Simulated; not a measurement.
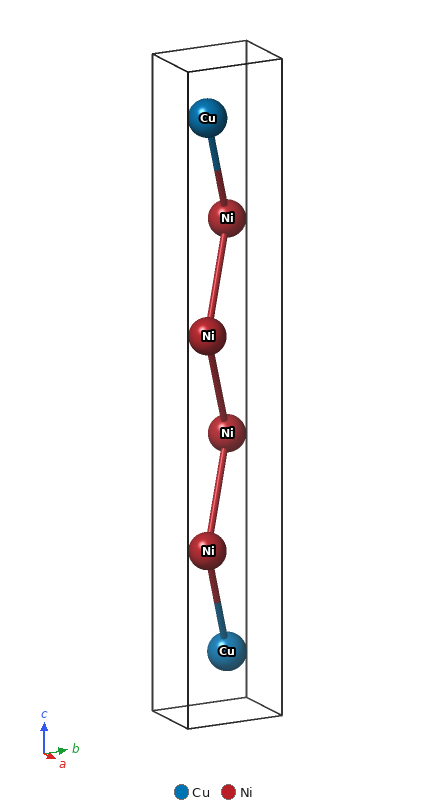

We look at a ball-and-stick model of the crystal slightly off an axis. The wireframe shows the conventional unit cell. Cell: a = 2.50 Å, b = 2.50 Å, c = 12.41 Å, α = 90.00°, β = 90.00°, γ = 120.00°.

The structure comes from a structure type filled with these elements by a generator (whether the compound takes this form wasn't checked). Earlier steps of the study, as a rule a relaxation of our own, may have changed the cell and positions, so they can lie some per cent off the listed ones. An electronic-structure calculation with the program was run on it.

What can be read from this drawing?

Answer. The compound is CuNi$_{2}$. The structure has P-3m1 (No. 164) symmetry and a primitive hexagonal lattice. The cell comprises 2 formula units: 2 Cu, 4 Ni. About every Cu there are nine Cu and three Ni in an anticuboctahedral arrangement (about 2.5 to 2.6 Å to Cu, 2.5 Å to Ni). Ni takes two kinds of site: 2d with nine Ni and three Cu in an anticuboctahedral arrangement (about 2.5 Å to Ni, 2.5 Å to Cu); 2d with twelve Ni in an anticuboctahedral arrangement at about 2.5 Å. The bonds build a three-dimensional framework.

Method used: DFT PBE, scalar-relativistic, plane waves, PAW. It ran with plane waves to 420 eV, an 18×18×4 sampling of the Brillouin zone, Gaussian smearing of 0.1 eV, collinear spins.

Which atoms carry magnetic moments in this run, and how do they order?

Answer. The state reached is ferromagnetic. Sizes: Ni 0.5 to 0.7 μB; net moment 2.1 μB in the run's cell of 6 atoms.

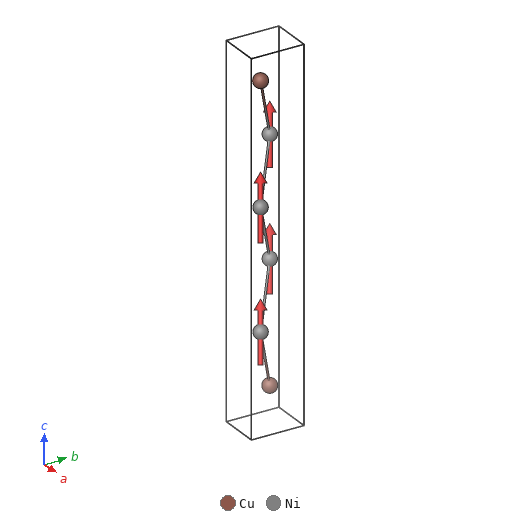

Site moments above 0.25 μB as arrows, small induced ones on non-metal atoms left out (red along the largest or up, blue against, purple across). The run's cell of 6 atoms is drawn.

Is it conducting or gapped at this level?

Answer. No gap: in this calculation bands cross the Fermi level.

What net charge does each kind of atom have (Bader)?

Answer. Cu +0.02 e; Ni -0.02 to +0.01 e.

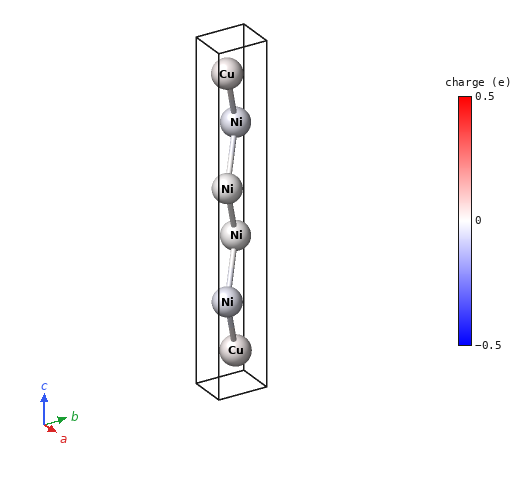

The atoms coloured by those charges. The run's cell of 6 atoms is drawn.

Does this geometry sit at a stationary point of the energy?

Answer. Yes. All forces vanish to within 0.01 eV/Å. The pressure is 0.0 GPa, close to zero.

The run behind this (6 atoms in its input, 2 SCF iterations) took 8.5 min of wall time on one thread of Intel Xeon at 2.5 GHz (Skylake/Cascade Lake), with a peak memory of 1.1 GiB. Command: `dft run input.yaml --threads 1 --pin off --max-ram 2560MiB --backend cpu --events-out ev --progress --plain --runs-dir out`. The host was shared, so the time is rough. The program was a development build.
